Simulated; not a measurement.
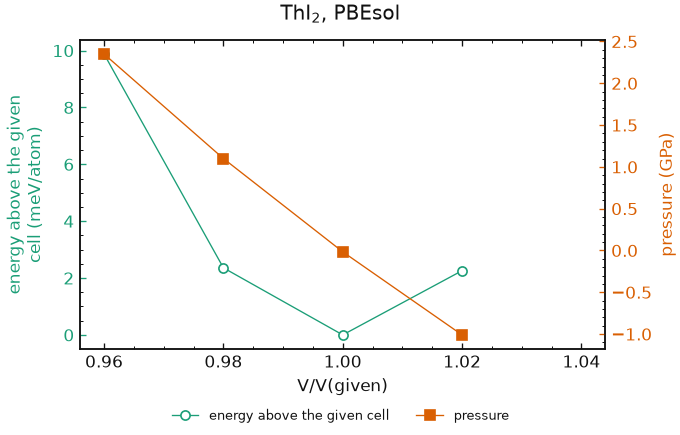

The picture above shows the energy above the given cell and pressure against V/V(given) for ThI₂, space group Fm-3m (No. 225) (cell built by us, not taken from a database).

Cell as given: a = 5.296 Å, b = 5.296 Å, c = 5.296 Å, α = 60.00°, β = 60.00°, γ = 60.00°; 3 atoms.

Method: plane-wave density functional theory, PAW datasets, Gaussian smearing 0.05 eV: equation of state, the given cell scaled in volume with shape and atoms relaxed at each volume (as far as symmetry leaves them free); third-order Birch-Murnaghan fit. Level: PBEsol, no spin polarisation.

PAW set soft_2; wave cutoff 420 eV; k mesh 8×8×8.

V(given) is 35.02 Å³/atom.

The point at V/V(given) 1.04 is left out of the plot. What does the calculation give there?

```csv
V/V(given),energy above the given cell (meV/atom),pressure (GPa)
1.04,8.64,-1.895
```

Timing: 5 of the runs behind this (PBEsol single point; inputs of 3 atoms) took 3.1 to 14 s of wall time each (median 3.2 s), on 4 threads of Arm Neoverse N1. The hosts were shared, and the program was a development build.
